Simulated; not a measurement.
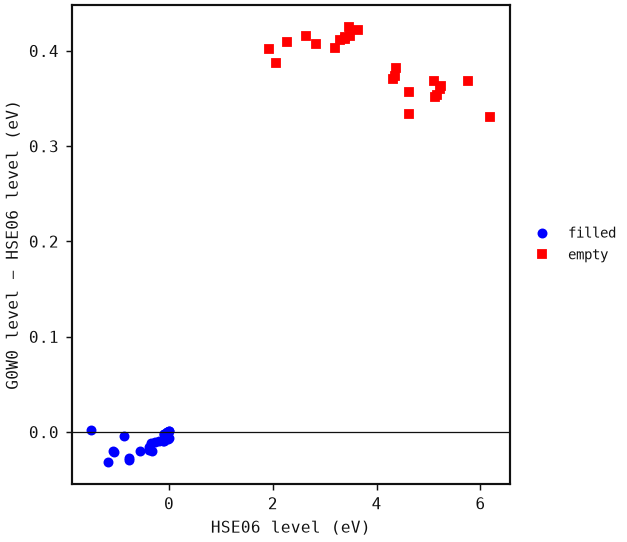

Change of each level from HSE06 to G0W0 against its HSE06 energy, both sets counted from their own valence top.

System: NaInSe₂, space group R-3m, 4 atoms in the primitive cell, relaxed with r2SCAN; a = 3.998 Å, c = 20.882 Å (hexagonal axes). Starting point: HSE06, built-in PAW set, no spin polarisation, no spin-orbit coupling, 4×4×4 k mesh, 420 eV cutoff, fixed occupations. Many-body step: G0W0 with empty bands 362, screening cutoff 140 eV and frequency treatment contour deformation.

**By how much does the gap open?**

Over the k points that were corrected, the smallest gap goes from 1.93 eV in HSE06 ((0.25, −0.50, −0.50) to F) to 2.33 eV in G0W0 (Z to F), a change of +0.40 eV (+21 %).

**What are the quasiparticle weights at the band edges?**

The quasiparticle weight (renormalisation factor) lies between 0.77 and 0.81 for the top filled and first empty levels.

**Is the correction a rigid shift of the empty levels?**

Counted from the valence top, the lowest empty level moves by +0.40 eV at F, +0.41 eV at (0.25, −0.50, −0.50) and +0.42 eV at Z; over the 12 points that were corrected the shifts run from +0.39 to +0.43 eV: a spread of 0.04 eV on a mean of 0.41 eV, so one scissor shift describes this level well. Only two empty levels a point were corrected, so a higher one could drop under them.

```
             k point  HSE06 direct gap (eV)  G0W0 direct gap (eV)
                   F                   2.11                  2.53
(0.25, −0.50, −0.50)                   3.30                  3.72
                   Z                   3.46                  3.88
```

The k mesh is coarse (spacing up to 0.46 Å⁻¹), so the values aren't converged, least of all with exact exchange. The filled d shell of In makes GW gaps converge slowly, so they lie under their value at the basis limit. Spin-orbit coupling is left out, which matters for In and Se. The PAW data sets were made with another functional. The cell was built by a generator and needn't be a form met in nature. Bands, cutoffs and mesh are finite, so these values aren't at the basis limit.

The run behind this (4 atoms in its input) took 15 min of wall time on 2 threads of Arm Neoverse V1, with a peak memory of 1.9 GiB. Launch command: `dft run input.yaml --threads 2 --pin off --max-ram 3686MiB --backend cpu --events-out ev --progress --plain --runs-dir out`. The host was shared, and the program was a development build.
